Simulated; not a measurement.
Consider BN (slab).

```yaml
crystal:
  lattice:
    - [2.50883, 0.00000, 0.00000]
    - [-1.25442, 2.17271, 0.00000]
    - [0.00000, 0.00000, 32.60000]
  atoms:
    - { symbol: B, position: [0.33333, 0.66667, 0.44868] }
    - { symbol: N, position: [0.66667, 0.33333, 0.44865] }
    - { symbol: B, position: [0.66667, 0.33333, 0.55130] }
    - { symbol: N, position: [0.00000, 0.00000, 0.55136] }
```

Theory: DFT PBE+D3(BJ), scalar-relativistic, plane waves, PAW.

Q: What will maps of the valence pseudo-density and electron localisation function show?

A: B–N (1.45 Å): the density is about 1.8 e/Å³ at the midpoint; the ELF peaks at about 0.95 between the atoms, as expected for a shared but strongly polarised pair.

Q: Does the calculation make it a metal, or give it a gap?

A: It is gapped, with a Kohn–Sham gap of 4.5 eV on the k-point mesh (the band edges may lie off the mesh, which would make the gap smaller).

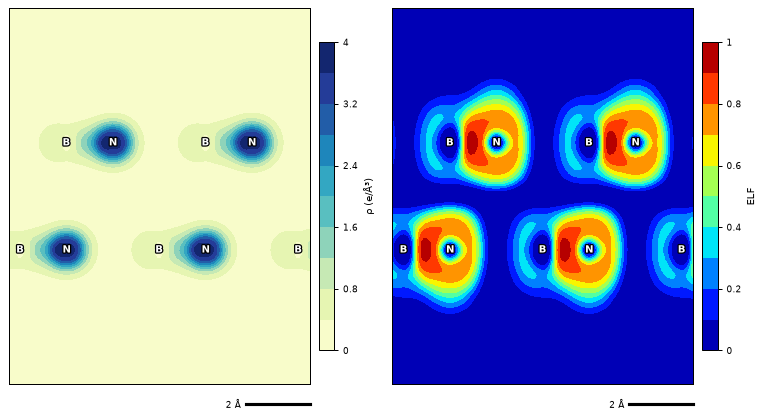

Computed valence pseudo-density and electron localisation function on the (110) plane of the calculation cell, a cut from vacuum to vacuum, in this order. 

In a PAW calculation such maps are meaningful between the atoms, not at the nuclei.

The PBE+D3(BJ) relaxation behind this (4 atoms in its input) needed 78 s on one thread of Intel Xeon at 2.5 GHz (Skylake/Cascade Lake), with a peak memory of 0.39 GiB. The command was `dft run input.yaml --threads 1 --pin off --max-ram 2560MiB --backend cpu --events-out ev --progress --plain --runs-dir out`. The host was shared, and the program was a development build.
